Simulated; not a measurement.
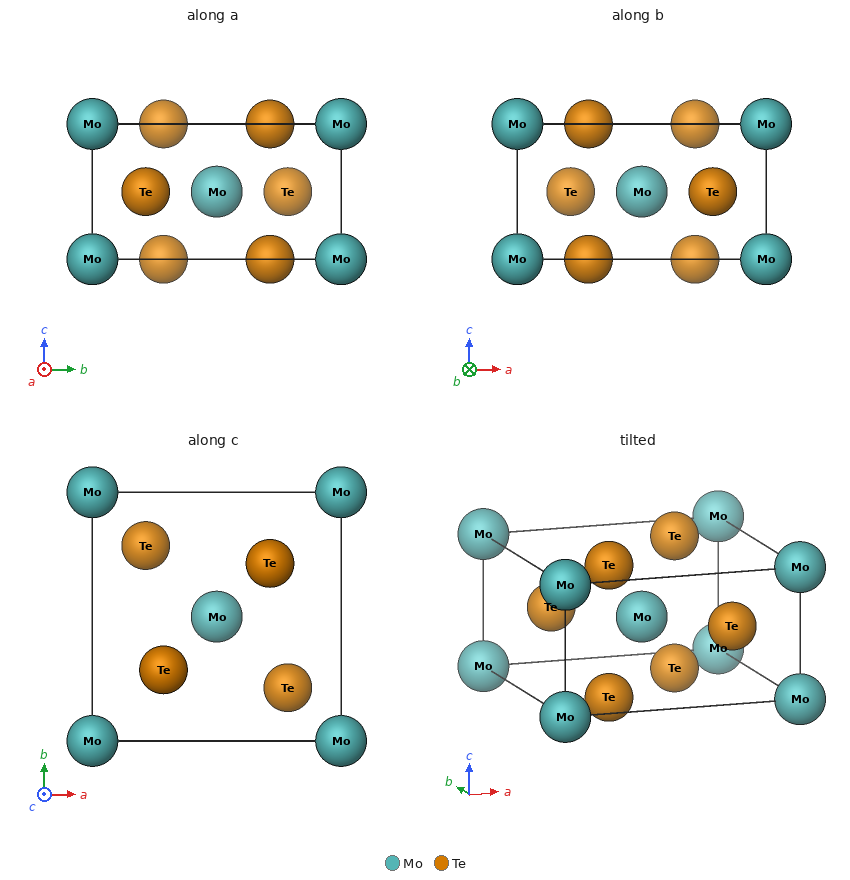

Crystal structure, spheres-only style, seen along the a axis, along the b axis, along the c axis and slightly off an axis. The wireframe shows the conventional unit cell.

Lattice parameters: a = 6.622 Å, b = 6.622 Å, c = 3.604 Å, α = 90.00°, β = 90.00°, γ = 90.00°. Put a along x and b in the xy plane.

Question: Turn the picture into a POSCAR file, with free fractional coordinates to two decimals.

Answer:
```
Mo Te
1.0
     6.622    0.000    0.000
     0.000    6.622    0.000
     0.000    0.000    3.604
Mo Te
2 4
Direct
  0.00 0.00 0.00
  0.50 0.50 0.50
  0.29 0.29 0.00
  0.21 0.79 0.50
  0.79 0.21 0.50
  0.71 0.71 0.00
```

The cell started as a structure type filled with these elements by a generator (whether the compound takes this form wasn't checked). Earlier steps of the study may have refined or changed the cell and positions. A calculation with the program used it as input.

The r2SCAN+rVV10 single point behind this (6 atoms in its input) needed 16 s of wall time on 2 threads of AMD EPYC 7R13 (Zen 3), with a peak memory of 0.98 GiB. The host was shared, so the time is rough. The program was a development build.
